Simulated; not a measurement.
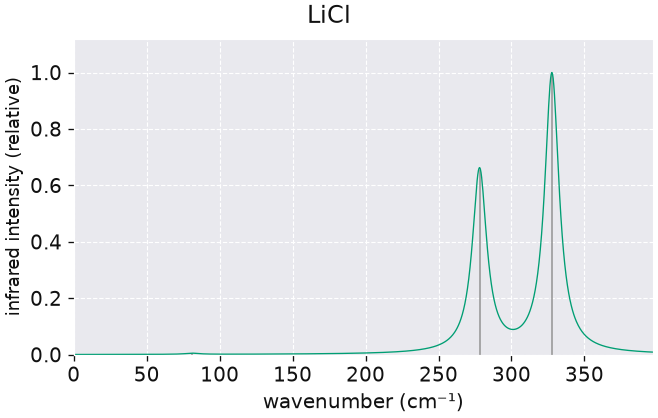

Infrared spectrum of the zone-centre phonons for LiCl, space group Pm-3n (No. 223) (cell built by us, not taken from a database). Lines are broadened by Lorentzians of 12 cm⁻¹ full width; the spectrum is scaled to its strongest line. These are zero-field (TO) frequencies; inactive modes don't show.

The strongest infrared line is at 327.7 cm⁻¹, followed by 278.1 (66 % of it).

Calculation: infrared-active and silent optical phonons at the zone centre of an insulator with atoms at rest in the given cell, intensity summed over the level, zero macroscopic field, imaginary frequencies are negative; PAW. Level: PBE, no spin polarisation.

wave cutoff 420 eV; k mesh 4×4×4; occupations fixed; pressure 0 GPa.

Starting cell:
```xyz
12
Lattice="6.7823 0.0000 0.0000 0.0000 6.7823 0.0000 0.0000 0.0000 6.7823" Properties=species:S:1:pos:R:3 pbc="T T T"
Li    5.0867    3.3911    0.0000
Li    3.3911    0.0000    5.0867
Li    0.0000    5.0867    3.3911
Li    0.0000    1.6956    3.3911
Li    1.6956    3.3911    0.0000
Li    3.3911    0.0000    1.6956
Cl    3.3911    5.0867    0.0000
Cl    5.0867    0.0000    3.3911
Cl    0.0000    3.3911    5.0867
Cl    1.6956    0.0000    3.3911
Cl    0.0000    3.3911    1.6956
Cl    3.3911    1.6956    0.0000
```

Time and hardware: the PBE phonon run behind this needed 1.7 min (wall time) on one thread of AMD EPYC 9R45 (Zen 5), with a peak memory of 1.7 GiB. Launch command: `dft run input.yaml --threads 1 --pin off --max-ram 2560MiB --backend cpu --events-out ev --progress --plain --runs-dir out`. The host was shared, so the time is rough. The program was a development build.
